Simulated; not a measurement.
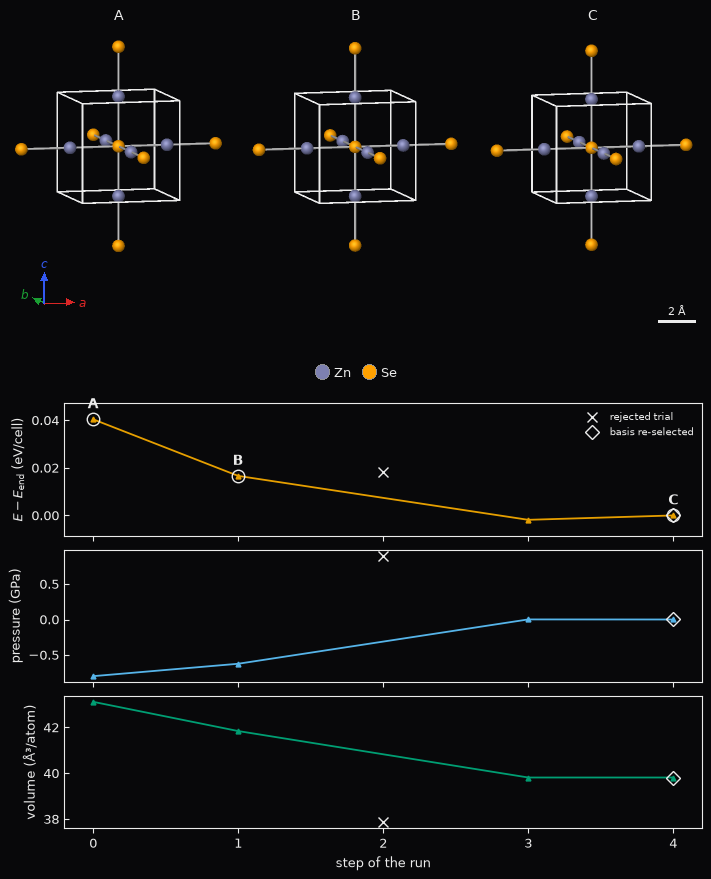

Frames of a relaxation of a crystal of Zn3Se (a generated structure, set up in Pm-3m), marked on the history of the run. The picture is a ball-and-stick view of the cell of the calculation, seen slightly off an axis.

The calculation used DFT PBE, scalar-relativistic, plane waves, PAW. Settings: plane-wave cutoff 420 eV; k-point mesh 8 × 8 × 8; occupations gaussian; smearing width 0.1 eV; no spin polarisation; cell and atoms relaxed; force threshold 0.01 eV/Å; at most 80 steps.

Question: What happens along the run?

Answer: No atom moves by more than 0.005 Å relative to the cell. Cell: a = b = c 5.566 → 5.420 Å (−2.6 %). Volume −7.7 %. Among the contacts that change: Se–Zn 2.783 → 2.710 Å. The space group stays Pm-3m (No. 221). The energy falls by 40.4 meV per cell of the calculation in 2 accepted moves (4 points after the start). All forces vanish by symmetry, so only the cell relaxes. The pressure goes from −0.80 to 0.00 GPa. The line search rejected the trial step at point 2 of the run, counted from 0. At 1 point the geometry stayed and the basis and grid were re-selected for the new cell (energy shift of 1.8 meV per cell of the calculation at most each time). Energy changes below include the shifts from bases selected anew. From step 0 to 1: volume −3.0 %, energy −23.8 meV per cell of the calculation. From step 1 to 4: volume −4.8 %, energy −16.6 meV per cell of the calculation.

| step | E − E(0), meV/atom | pressure, GPa | volume, Å³/atom | note |
| --- | --- | --- | --- | --- |
| 0 | 0.00 | -0.80 | 43.118 |  |
| 1 | -5.95 | -0.62 | 41.842 |  |
| 2 | -5.58 | 0.90 | 37.854 | rejected |
| 3 | -10.56 | 0.00 | 39.815 |  |
| 4 | -10.10 | 0.00 | 39.815 | same geometry, new basis |

Run time: the PBE cell relaxation behind this (4 atoms in its input) took 71 s of wall time on one thread of Arm Neoverse V2, with a peak memory of 0.5 GiB. Command: `dft run input.yaml --threads 1 --pin off --max-ram 2560MiB --backend cpu --events-out ev --progress --plain --runs-dir out`. The host was shared, and the program was a development build.
